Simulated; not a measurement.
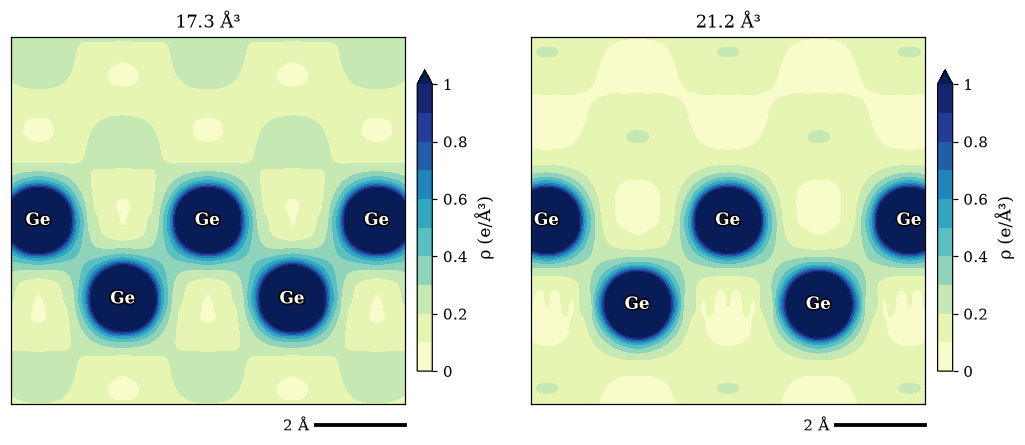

Ge. The valence electron density of cells scaled evenly to different volumes (given per atom above each panel), on the (110) plane of each (indices in the axes of the cell below), at one length scale and on one colour scale.

A generated structure, not necessarily the stable one.

Theory: DFT, revPBE, plane waves (420 eV) with PAW, scalar-relativistic.

In a PAW calculation such maps are meaningful between the atoms, not at the nuclei.

The largest cell:

```yaml
crystal:
  lattice:
    - [-2.67191, 2.67481, 1.47729]
    - [2.67481, -2.67191, 1.47729]
    - [2.68716, 2.68716, -1.47199]
  atoms:
    - { symbol: Ge, position: [0.99991, 0.00009, 0.00000] }
    - { symbol: Ge, position: [0.75009, 0.24991, 0.50000] }
```

| volume (Å³/atom) | Ge–Ge contact in the plane (Å) | ρ at its midpoint (e/Å³) | pressure (GPa) | 
| --- | --- | --- | --- |
| 17.30 | 2.595 | 0.378 | 11.0 | 
| 19.66 | 2.708 | ? | ? | 
| 21.24 | 2.779 | 0.284 | −4.1 | 

**Estimate the missing row, and compare with the calculation.**

Over the known rows ln ρ falls by 1.55 per Å of Ge–Ge distance (the line through the two), which gives 0.317 e/Å³ at 2.708 Å; the calculation gives 0.318 e/Å³. For the pressure, a straight line in volume between the neighbouring rows gives 2.0 GPa; the calculation gives 0.0, lower because pressure rises ever faster on compression.

Run times: 3 timed runs behind this (revPBE equation of state; inputs of 2 atoms) needed 8.6 to 11 s of wall time each, on 2 threads of Arm Neoverse V2. The hosts were shared, so the times are rough. The program was a development build.
